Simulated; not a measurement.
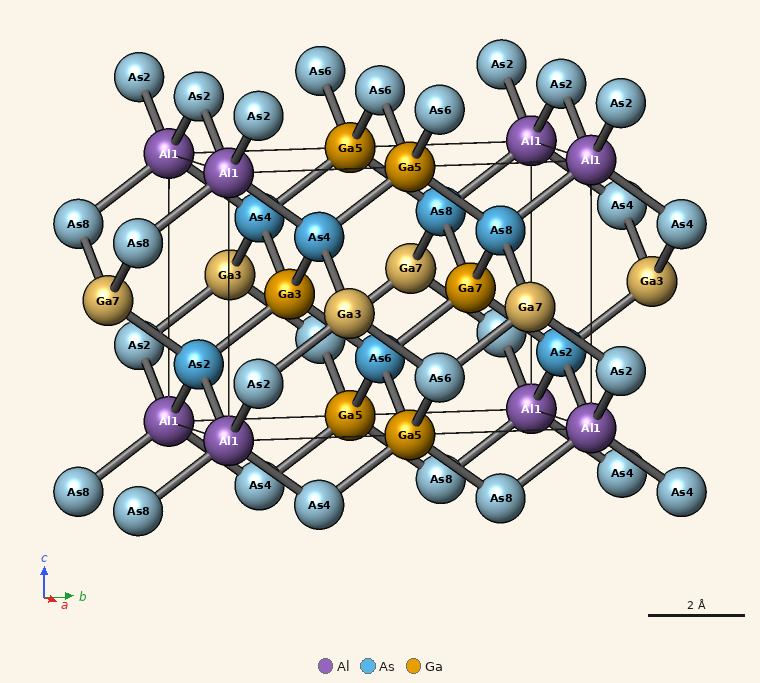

**Figure 1.** The structure (ball-and-stick view of the cell of the calculation, seen slightly off an axis; neighbours outside the cell are drawn fainter; atoms are numbered from 1 in the order of the input). An atom can appear more than once, as a periodic image.

## Run report: AlGa3As4, band-structure calculation

AlGa3As4 (Pmm2, 8 atoms in the cell), computed with DFT, PBE, plane waves, PAW, no spin polarisation.

The structure was built on a prototype by a generator; it need not be a known phase. The geometry comes from this level: r2SCAN. Figures and captions count atoms from 1; the log counts them from 0 in places.

**Input file**
```yaml
crystal:
  lattice:
    - [4.0125823665, 0.0, 0.0]
    - [0.0, 8.0207499128, 0.0]
    - [0.0, 0.0, 5.6643204785]
  atoms:
    - { symbol: Al, position: [0.0, 0.0, 0.000949348] }
    - { symbol: As, position: [0.5, 0.0, 0.2499443653] }
    - { symbol: Ga, position: [0.5, 0.2505425162, 0.500042202] }
    - { symbol: As, position: [0.0, 0.2498761077, 0.7502315702] }
    - { symbol: Ga, position: [0.0, 0.5, -0.0006974922] }
    - { symbol: As, position: [0.5, 0.5, 0.2492562344] }
    - { symbol: Ga, position: [0.5, 0.7494574838, 0.500042202] }
    - { symbol: As, position: [0.0, 0.7501238923, 0.7502315702] }
kpoints:
  mp_grid: { grid: [6, 4, 4] }
  band_path:
    path:
      - [[0.0, 0.0, 0.0], [0.5, 0.0, 0.0], [0.5, 0.5, 0.0], [0.0, 0.5, 0.0], [0.0, 0.0, 0.0], [0.0, 0.0, 0.5], [0.5, 0.0, 0.5], [0.5, 0.5, 0.5], [0.0, 0.5, 0.5], [0.0, 0.0, 0.5]]
      - [[0.5, 0.0, 0.0], [0.5, 0.0, 0.5]]
      - [[0.0, 0.5, 0.0], [0.0, 0.5, 0.5]]
      - [[0.5, 0.5, 0.0], [0.5, 0.5, 0.5]]
    npoints: 10
hamiltonian:
  xc: pbe
scf:
  occupations: { method: fermi_dirac, width: 0.02 }
  n_extra_bands: 6
output:
  forces: true
  stress: true
  eigenvalues: true
  write_density: true
  write_potential: true
  elf: true
  volumetric_format: npy
```

Launch command:
```bash
dft run input.yaml --threads 4 --pin off --max-ram 6451MiB --backend cpu --events-out ev --progress --plain --runs-dir out
```

**Log**
```
scf.n_extra_bands = 6 over 51 filled bands (N_el = 102.0): the run solves 57 bands
Engine: dft, x86_64-unknown-linux-gnu
Pseudopotentials: kind: paw
Pseudopotential: Al, paw, valence charge 3, recommended cutoff 420 eV (normal), Al.paw
Pseudopotential: As, paw, valence charge 15, recommended cutoff 420 eV (normal), As.paw
Pseudopotential: Ga, paw, valence charge 13, recommended cutoff 420 eV (normal), Ga.paw
Functional definition: PBE
  parameter kappa = 0.804
  parameter beta = 0.06672455060314922
  exchange = pbe_x(kappa = kappa, mu = beta*pi^2/3)
  correlation = pbe_c(beta = beta)
Crystal: 8 atoms, lattice volume = 182.300 Å³
Basis set: ecut = 420 eV, 3565 PW (Γ), exchange–correlation on 54×108×80 points (8 copies of the dense FFT grid, shifted against one another)
Bands: 57, of which v1, the nominal top of the filled ones, is band 51 counted from 1 (50 counted from 0)
Symmetry: 4 space group operations
Space group: Pmm2 (ITA 25), of the structure as read, at distance tolerance 5.7e-5 Å
k-points: 36 of 96 (time reversal used)
Non-local potential: Al, projectors of the file, l = 0: 2, l = 1: 2, l = 2: 1
Non-local potential: As, projectors of the file, l = 0: 2, l = 1: 2, l = 2: 3, l = 3: 1
Non-local potential: Ga, projectors of the file, l = 0: 2, l = 1: 2, l = 2: 3, l = 3: 1
PAW form: soft (Blöchl's): semilocal exchange-correlation on the pseudo side does not see the compensation charge
PAW one-centre angular grid: Al, 110 points (default); XC on 64 Gauss nodes
PAW one-centre angular grid: As, 590 points (default); XC on 64 Gauss nodes
PAW one-centre angular grid: Ga, 590 points (default); XC on 64 Gauss nodes
Initial density: superposition of atomic densities (neutral atoms: chi_scale 0, normalization atom), corrected by the library's trained network
Initial wavefunctions: pseudopotential atomic-orbital guess
Functional: x = pbe(κ = 0.804, μ = 0.2195149727645171), c = pbe(β = 0.06672455060314922)
SCF iter   1: F=—  HF=-31314.111958 eV  |F-HF|=—  |Δ(HF+E_count)|=         —  Δρ=1.70e-3  dr2=9.81e-3  ethr=1.77e-3  ⟨swp⟩=6.4  Hψ=7630  notcnv=0
preconditioner: auto → Resta (q_TF=auto, 2.477 Å⁻¹)  ε∞=3.9  [insulator: Δε(μ)=0.796 eV  Ē_g=12.722 eV  σ=0.020 eV  W_gap=1.00  n_scr=44 (ndim 8)  ℏωp=21.7 eV  f_vac=0.063  D(μ)=0.00/eV (n_scr^D=0)  ε∞_Penn≈3.9]
SCF iter   2: F=—  HF=-31314.106683 eV  |F-HF|=—  |Δ(HF+E_count)|=   5.27e-3  Δρ=9.68e-4  dr2=2.68e-3  ethr=9.62e-6  ⟨swp⟩=2.0  Hψ=3716  notcnv=0  defer=63
SCF iter   3: F=—  HF=-31314.106457 eV  |F-HF|=—  |Δ(HF+E_count)|=   2.26e-4  Δρ=5.07e-4  dr2=5.56e-4  ethr=2.62e-6  ⟨swp⟩=2.0  Hψ=3205  notcnv=0  defer=63
SCF iter   4: F=—  HF=-31314.106282 eV  |F-HF|=—  |Δ(HF+E_count)|=   1.75e-4  Δρ=1.91e-4  dr2=8.83e-5  ethr=5.45e-7  ⟨swp⟩=2.0  Hψ=3105  notcnv=0  defer=63
SCF iter   5: F=—  HF=-31314.106370 eV  |F-HF|=—  |Δ(HF+E_count)|=   8.80e-5  Δρ=6.37e-5  dr2=9.40e-6  ethr=8.65e-8  ⟨swp⟩=2.0  Hψ=3377  notcnv=0  defer=63
SCF iter   6: F=—  HF=-31314.106376 eV  |F-HF|=—  |Δ(HF+E_count)|=   5.80e-6  Δρ=1.91e-5  dr2=8.85e-7  ethr=9.22e-9  ⟨swp⟩=2.0  Hψ=3825  notcnv=0  defer=63
SCF iter   7: F=-31314.106376 eV  HF=-31314.106376 eV  |F-HF|=1.80e-7  |Δ(HF+E_count)|=   1.96e-7  Δρ=8.43e-6  dr2=9.16e-8  ethr=9.80e-11  ⟨swp⟩=10.3  Hψ=15417  notcnv=0
SCF 1 converged in 7 iterations: F = -31314.106376 eV  dr2 = 9.16e-8
  greatest PAW one-centre occupation: 0.999 electrons in one spin orbital (limit 2), on the As atom at site 5 (counted from 0), in its partial waves of l = 2
NSCF: frozen V_eff on 124 k-points
SCF converged after 7 iterations
Free energy (F): -31314.106376 eV
Harris-Foulkes:  -31314.106376 eV  (|F-HF|=1.80e-7)
Internal energy: -31314.106376 eV  (E = F + TS)
E sigma→0 (E₀):  -31314.106376 eV
Fermi energy:    8.037721 eV
--- Per-component energies (eV) ---
  E_band       = -1221.693067
  E_kinetic    = 784.385836
  E_local      = -14434.133225  (includes V_loc(G=0)·N_el)
  E_nonlocal   = -1396.996432
  E_hartree    = 7328.587024
  E_xc         = -564.081571
  E_vxc        = -520.359533  (∫ρ·V_xc dr)
  E_paw        = -13776.305769  (= ΣΔE_a)
  E_vpaw       = -311.781036  (= ΣTr[D̂ρ^β])
  E_aug_tail   = -0.000377  (compensation charges beyond the density's cutoff)
  E_ewald      = -9255.561863
  E_smearing   = -0.000000  (= −TS)
  E_closure    = -0.000000  (closes the sum)
  Σ components = -31314.106376   (vs F -31314.106376, Δ=0.00e0)
--- Forces (eV/Å), atoms counted from 1 ---
  atom   1  Al     0.00000000     0.00000000    -0.00734585
  atom   2  As     0.00000000     0.00000000    -0.05523392
  atom   3  Ga     0.00000000    -0.00524930     0.00169157
  atom   4  As     0.00000000    -0.04952499     0.02685241
  atom   5  Ga     0.00000000     0.00000000     0.00870661
  atom   6  As     0.00000000     0.00000000    -0.00320796
  atom   7  Ga     0.00000000     0.00524930     0.00169157
  atom   8  As     0.00000000     0.04952499     0.02685241
  max |Σ_I F_I| component: 6.84e-6 eV/Å
--- Stress (GPa, compression-positive) ---
        2.558852       0.000000       0.000000
        0.000000       2.531728       0.000000
        0.000000       0.000000       2.511253
  P = ⅓ Tr σ = 2.5339 GPa (25.339 kbar)
--- Band table (eV; the first three rows and the last of 36) ---
  k-point 0: bands = ["-27.3865", "-27.3852", "-27.3847", "-27.3773", "-27.3756", "-27.3170", "-27.3166", "-27.3162", "-27.3162", "-27.2945", "-27.2941", "-27.2941", "-27.2931", "-27.2925", "-27.2922", "-27.2431", "-27.2411", "-27.2192", "-27.2167", "-27.2096", "-7.1329", "-7.0903", "-7.0848", "-7.0332", "-7.0314", "-7.0259", "-7.0198", "-7.0045", "-6.9973", "-6.9855", "-6.9699", "-6.9698", "-6.9637", "-6.9605", "-6.9526", "-4.8397", "-3.3372", "-3.2306", "-2.4928", "1.1435", "2.0912", "2.5442", "4.4215", "4.4281", "5.0946", "5.1029", "6.4708", "6.5070", "7.6149", "7.6244", "7.6251", "8.4302", "9.1079", "9.4435", "10.4409", "10.6395", "11.4950"]
  k-point 1: bands = ["-27.3865", "-27.3852", "-27.3847", "-27.3773", "-27.3756", "-27.3170", "-27.3166", "-27.3162", "-27.3162", "-27.2945", "-27.2941", "-27.2941", "-27.2931", "-27.2925", "-27.2922", "-27.2431", "-27.2411", "-27.2192", "-27.2167", "-27.2096", "-7.1263", "-7.0950", "-7.0845", "-7.0354", "-7.0292", "-7.0289", "-7.0211", "-7.0099", "-7.0036", "-6.9833", "-6.9683", "-6.9680", "-6.9627", "-6.9612", "-6.9524", "-4.6097", "-3.2846", "-3.2021", "-3.0185", "1.5441", "1.6838", "2.2106", "5.3382", "5.3405", "5.4153", "5.4274", "5.8654", "6.4992", "6.5506", "7.0204", "7.0243", "9.1505", "9.7762", "9.8100", "10.0098", "10.5007", "10.8647"]
  k-point 2: bands = ["-27.3865", "-27.3852", "-27.3847", "-27.3773", "-27.3756", "-27.3170", "-27.3166", "-27.3162", "-27.3162", "-27.2945", "-27.2941", "-27.2941", "-27.2931", "-27.2925", "-27.2922", "-27.2431", "-27.2410", "-27.2192", "-27.2167", "-27.2096", "-7.1144", "-7.1046", "-7.0841", "-7.0448", "-7.0226", "-7.0224", "-7.0217", "-7.0188", "-7.0130", "-6.9808", "-6.9669", "-6.9664", "-6.9625", "-6.9618", "-6.9522", "-4.0250", "-3.8930", "-3.2289", "-3.1051", "1.1560", "1.4223", "3.5692", "4.0136", "5.9741", "5.9883", "6.0884", "6.0944", "6.5546", "6.5615", "6.5962", "6.6074", "8.6567", "9.0096", "9.6474", "9.9491", "11.0007", "11.0551"]
  k-point 35: bands = ["-27.3865", "-27.3851", "-27.3843", "-27.3767", "-27.3759", "-27.3166", "-27.3166", "-27.3159", "-27.3158", "-27.2939", "-27.2938", "-27.2936", "-27.2935", "-27.2927", "-27.2927", "-27.2431", "-27.2408", "-27.2195", "-27.2171", "-27.2083", "-7.1250", "-7.1118", "-7.0967", "-7.0653", "-7.0149", "-7.0137", "-7.0120", "-7.0106", "-7.0041", "-6.9755", "-6.9731", "-6.9684", "-6.9658", "-6.9616", "-6.9538", "-2.9333", "-2.8861", "-2.8577", "-2.7667", "1.2931", "1.2980", "1.3042", "2.0585", "4.5087", "4.5157", "4.5382", "4.7063", "5.7769", "5.7874", "5.8426", "5.8526", "10.5700", "10.7318", "10.7528", "11.2449", "11.7020", "11.7346"]
```

**File rho_z.tsv**
```
# z_ang	rho[e/angstrom^3]
# format = dft-planar-average/11
# lattice	4.012582367	0.000000000	0.000000000
# lattice	0.000000000	8.020749913	0.000000000
# lattice	0.000000000	0.000000000	5.664320478
# sites	8
# site	13	0.000000000	0.000000000	0.005377411
# site	33	2.006291183	0.000000000	1.415764987
# site	31	2.006291183	2.009538865	2.832399285
# site	33	0.000000000	2.004193769	4.249552047
# site	31	0.000000000	4.010374956	-0.003950819
# site	33	2.006291183	4.010374956	1.411867193
# site	31	2.006291183	6.011211048	2.832399285
# site	33	0.000000000	6.016556144	4.249552047
0.000000	6.304469e-1
0.141608	5.379531e-1
0.283216	3.703870e-1
0.424824	2.602153e-1
0.566432	2.269155e-1
0.708040	2.438295e-1
0.849648	3.145799e-1
0.991256	4.744035e-1
1.132864	7.341813e-1
1.274472	1.006132e0
1.416080	1.123688e0
1.557688	9.993113e-1
1.699296	7.261370e-1
1.840904	4.712377e-1
1.982512	3.203630e-1
2.124120	2.635214e-1
2.265728	2.732100e-1
2.407336	3.697150e-1
2.548944	6.134060e-1
2.690552	9.602728e-1
2.832160	1.140729e0
2.973768	9.614325e-1
3.115376	6.146483e-1
3.256984	3.704769e-1
3.398592	2.736705e-1
3.540200	2.640007e-1
3.681808	3.211977e-1
3.823416	4.727171e-1
3.965024	7.281168e-1
4.106632	1.000843e0
4.248240	1.123696e0
4.389848	1.004588e0
4.531456	7.321969e-1
4.673064	4.730406e-1
4.814672	3.141770e-1
4.956280	2.443512e-1
5.097888	2.288395e-1
5.239496	2.652414e-1
5.381104	3.797570e-1
5.522712	5.470606e-1
```

**File v_z.tsv**
```
# z_ang	v_es[eV]	v_tot[eV]
# format = dft-planar-average/11
# xc	pbe
# density_cutoff_ev	1680
# datasets	Al=:simpson_from_first_knot:soft	As=:simpson_from_first_knot:soft	Ga=:simpson_from_first_knot:soft
# lattice	4.012582367	0.000000000	0.000000000
# lattice	0.000000000	8.020749913	0.000000000
# lattice	0.000000000	0.000000000	5.664320478
# sites	8
# site	13	0.000000000	0.000000000	0.005377411
# site	33	2.006291183	0.000000000	1.415764987
# site	31	2.006291183	2.009538865	2.832399285
# site	33	0.000000000	2.004193769	4.249552047
# site	31	0.000000000	4.010374956	-0.003950819
# site	33	2.006291183	4.010374956	1.411867193
# site	31	2.006291183	6.011211048	2.832399285
# site	33	0.000000000	6.016556144	4.249552047
0.000000	5.724732e0	-3.256089e0
0.141608	5.710062e0	-3.259973e0
0.283216	5.667176e0	-3.269316e0
0.424824	5.529773e0	-3.356472e0
0.566432	5.281662e0	-3.573504e0
0.708040	5.195399e0	-3.713395e0
0.849648	5.505641e0	-3.556404e0
0.991256	6.097521e0	-3.152534e0
1.132864	6.732449e0	-2.679365e0
1.274472	7.232232e0	-2.281859e0
1.416080	7.430306e0	-2.116514e0
1.557688	7.256360e0	-2.258556e0
1.699296	6.783859e0	-2.633696e0
1.840904	6.178946e0	-3.096956e0
1.982512	5.594660e0	-3.544048e0
2.124120	5.259194e0	-3.809581e0
2.265728	5.278814e0	-3.807842e0
2.407336	5.402992e0	-3.747269e0
2.548944	5.397744e0	-3.818146e0
2.690552	5.337788e0	-3.922752e0
2.832160	5.316594e0	-3.959523e0
2.973768	5.336012e0	-3.926059e0
3.115376	5.393950e0	-3.824890e0
3.256984	5.396203e0	-3.758238e0
3.398592	5.269564e0	-3.821915e0
3.540200	5.250584e0	-3.822914e0
3.681808	5.589629e0	-3.553468e0
3.823416	6.178324e0	-3.101127e0
3.965024	6.786244e0	-2.633464e0
4.106632	7.259954e0	-2.255589e0
4.248240	7.434250e0	-2.111836e0
4.389848	7.236538e0	-2.275564e0
4.531456	6.738458e0	-2.670670e0
4.673064	6.106656e0	-3.141005e0
4.814672	5.518057e0	-3.543702e0
4.956280	5.209696e0	-3.699710e0
5.097888	5.292464e0	-3.560252e0
5.239496	5.533313e0	-3.348681e0
5.381104	5.666144e0	-3.267233e0
5.522712	5.708870e0	-3.259626e0
```

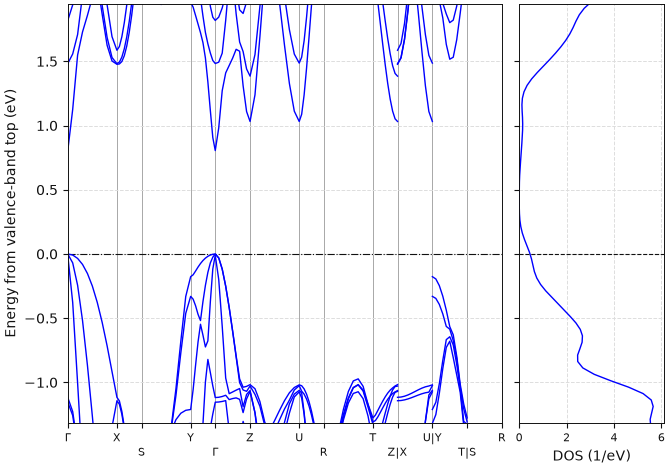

**Figure 2.** Band structure along Γ–X–S–Y–Γ–Z–U–R–T–Z|X–U|Y–T|S–R and density of states (the curve is built from the levels of the k mesh with Gaussians 0.3 eV wide, which also blur the band edges), with energies from the valence-band top. There is a gap of 0.81 eV on this path, direct, at Γ.

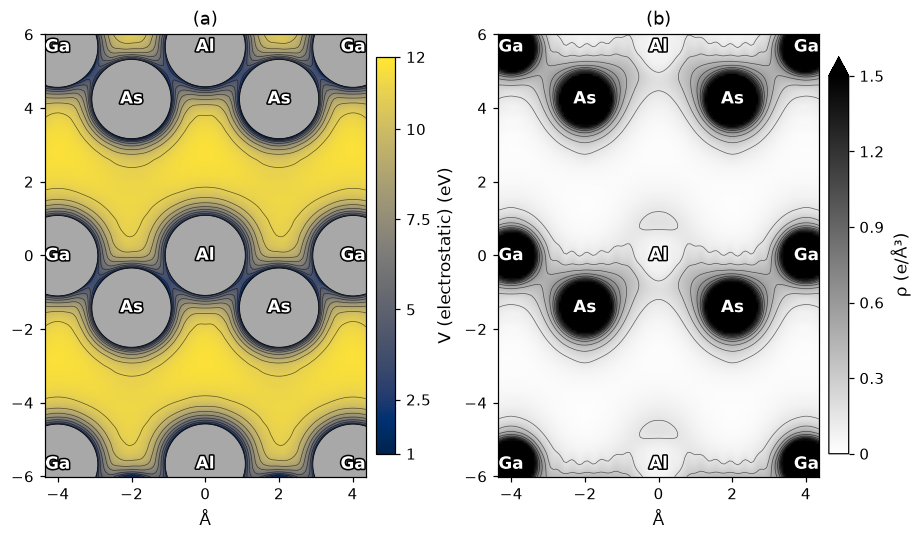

**Figure 3.** (a) electrostatic potential (local pseudopotential plus Hartree) felt by an electron; (b) valence charge density (pseudo) on the (100) plane of the conventional cell. Grey discs, where drawn, cover atomic cores. Atoms in the plane: Al, As and Ga. Al–As (2.46 Å): the density is about 0.48 e/Å³ at the midpoint. Ga–As (2.45 Å): the density is about 0.49 e/Å³ at the midpoint. Away from the nuclei the density in this plane falls to 0.02 e/Å³ at its lowest. Outside the cores the potential energy rises away from the atoms and is highest about 2.4 Å from the nearest atoms; outside the discs it spans about 10 eV, and its zero is arbitrary. The plotted fields are those of the smooth pseudo-waves, so they aren't physical inside the PAW spheres.

**Results in brief**

```tsv
quantity	value
outcome	converged
space group (tolerance 0.01 Å)	Pmm2 (25)
electrons treated	102
free energy	−31314.1064 eV
Fermi energy	8.038 eV
gap on the k-point mesh	0.81 eV
pressure	2.53 GPa
largest force (length of the vector)	0.056 eV/Å
hardware	4 threads of Intel Xeon @ 2.50GHz (Skylake/Cascade Lake), 189 GiB of memory available, shared host
wall time	42 s (CPU time 2.6 min)
peak memory	1.1 GiB
```
